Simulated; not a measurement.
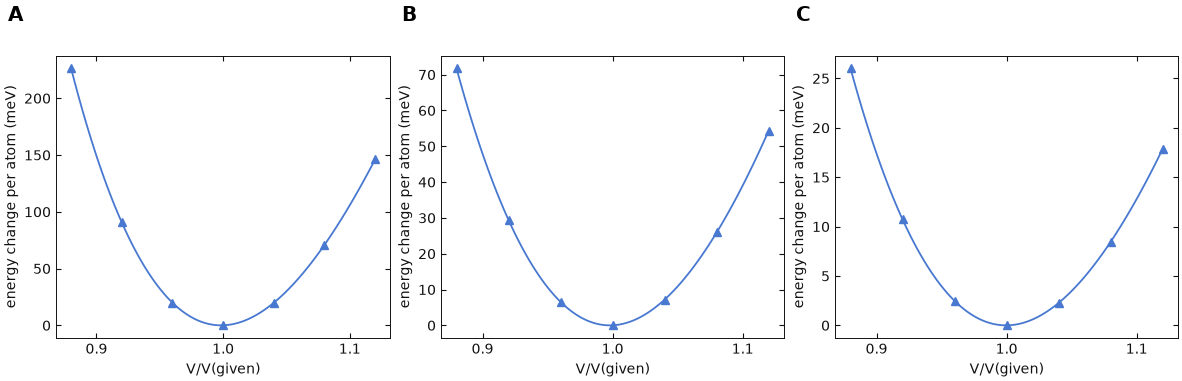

Each panel shows the energy change per atom against V/V(given) for one of these solids: Lu, P6_3/mmc (No. 194), 27.5 Å³/atom; Mg, Fd-3m (No. 227), 38.9 Å³/atom; Rh, Fm-3m (No. 225), 13.5 Å³/atom.

How it was computed, with an electronic-structure code: plane-wave DFT, scalar-relativistic PAW made under PBE with cores redone for the functional, no dispersion; the given relaxed cell is scaled uniformly, energy at zero smearing counts from the unscaled cell, pressure at the given Fermi-Dirac smearing is positive in compression. Level: PBEsol, no spin polarisation.

Q: Match the panels to the solids.

A: A is Rh (energy change per atom from 0 meV to 226 meV, V0 13.5 Å³/atom, B0 295 GPa); B is Lu (energy change per atom from 0.00 meV to 71.72 meV, V0 27.48 Å³/atom, B0 50.1 GPa); C is Mg (energy change per atom from 0.00 meV to 26.01 meV, V0 38.85 Å³/atom, B0 12.2 GPa).

Run times: 21 timed runs behind this (PBEsol equation of state) took 1 to 6.2 s of wall time each (median 1.8 s), on 2 to 4 threads (processor not recorded). The program was a development build.
